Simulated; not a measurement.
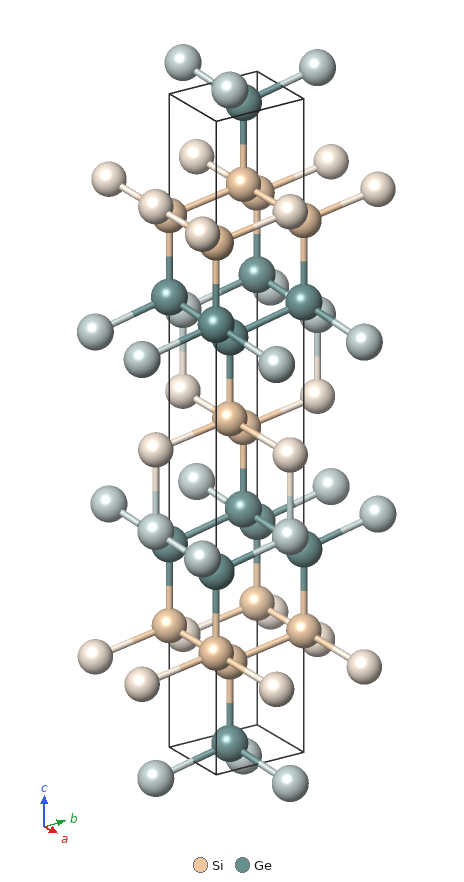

We look at a ball-and-stick model of the crystal slightly off an axis. Atoms at the boundary of the conventional unit cell (the box) are drawn once for each face, edge or corner they touch. The bonded neighbours beyond the faces are included, in fainter colours.

SiGe, space group R-3m (No. 166), a = 3.93 Å, b = 3.93 Å, c = 19.23 Å, α = 90.00°, β = 90.00°, γ = 120.00°.

Theory: G0W0 on HSE06, plane waves, PAW. Numerical settings: an energy cutoff of 420 eV, k-points about 0.47 Å⁻¹ apart, no spin polarisation.

Question: What does the calculation say: metal or gapped?

Answer: A semiconductor with a GW gap of 1.26 eV on the k-mesh; by the Kohn–Sham levels that the GW step starts from, with a gap of 1.14 eV, indirect; the smallest direct gap is 1.25 eV.

The cell started as a structure type filled with these elements by a generator (whether the compound takes this form wasn't checked). Earlier steps of the study may have refined or changed the cell and positions. It was run through an electronic-structure code as a DFT input.

The run behind this (4 atoms in its input) needed 2.7 min (wall time) on one NVIDIA H100 GPU, with 2 threads of AMD EPYC 7R13 (Zen 3). The host was shared, so the time is rough. The program was a development build.
